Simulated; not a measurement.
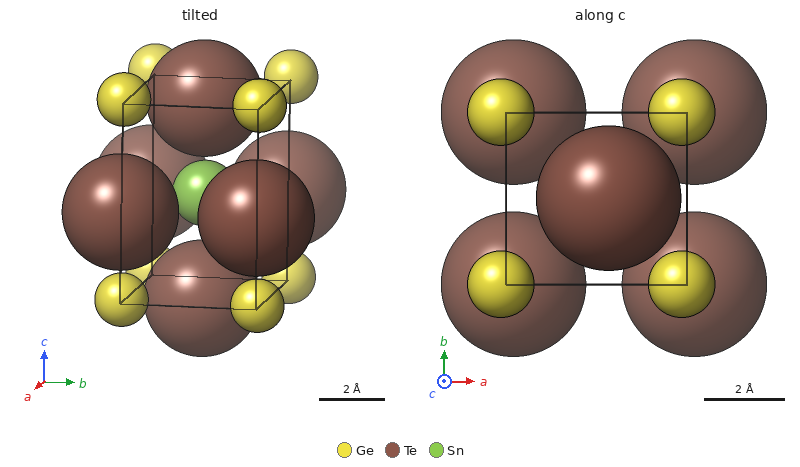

We look at a space-filling model of the crystal slightly off an axis and along the c axis. The lines enclose the conventional unit cell; boundary atoms appear with their images.

SnGeTe$_{2}$, space group Pm (No. 6), a = 4.556 Å, b = 4.327 Å, c = 6.303 Å, α = 90.00°, β = 93.18°, γ = 90.00°. The model was built from a structure type filled with these elements by a generator (whether the compound takes this form wasn't checked). Earlier steps of the study, as a rule a relaxation of our own, may have changed the cell and positions, so they can lie some per cent off the listed ones. The program was used for an electronic-structure calculation on it.

This one geometry was computed with an electronic-structure code (DFT, plane waves, PAW) at four levels of theory: PBE, PBE with spin-orbit coupling, r2SCAN and HSE06. It was relaxed beforehand with r2SCAN.

> How does the band gap change with the level of theory?

PBE with spin-orbit coupling: a gap of 0.11 eV, direct; PBE: a gap of 0.14 eV, direct; r2SCAN: a gap of 0.21 eV, direct; HSE06: a gap of 0.33 eV, direct.

> Collect the results in a table.

| level | cutoff (eV) | k-mesh of the run's cell | gap (eV) | pressure (GPa) |
| --- | --- | --- | --- | --- |
| PBE | 420 | 6×6×4 | 0.14 | 0.8 |
| PBE with spin-orbit coupling | 420 | 6×6×4 | 0.11 | 0.9 |
| r2SCAN | 500 | 6×6×4 | 0.21 | 0.0 |
| HSE06 | 420 | 4×4×4 | 0.33 | -0.5 |

Gaps are taken on the k-mesh, the band path or extra points of each run.

Timing: 4 timed runs behind this (inputs of 4 atoms) took 13 s to 2.4 min of wall time each, on 4 threads of Arm Neoverse V1. Of these: PBE band structure, 13 s; r2SCAN single point, 18 s; HSE06 single point, 2.4 min. Launch command: `dft run input.yaml --threads 4 --pin off --max-ram 6451MiB --backend cpu --events-out ev --progress --plain --runs-dir out`. This isn't a like-for-like benchmark. The hosts were shared with other jobs. The program was a development build.
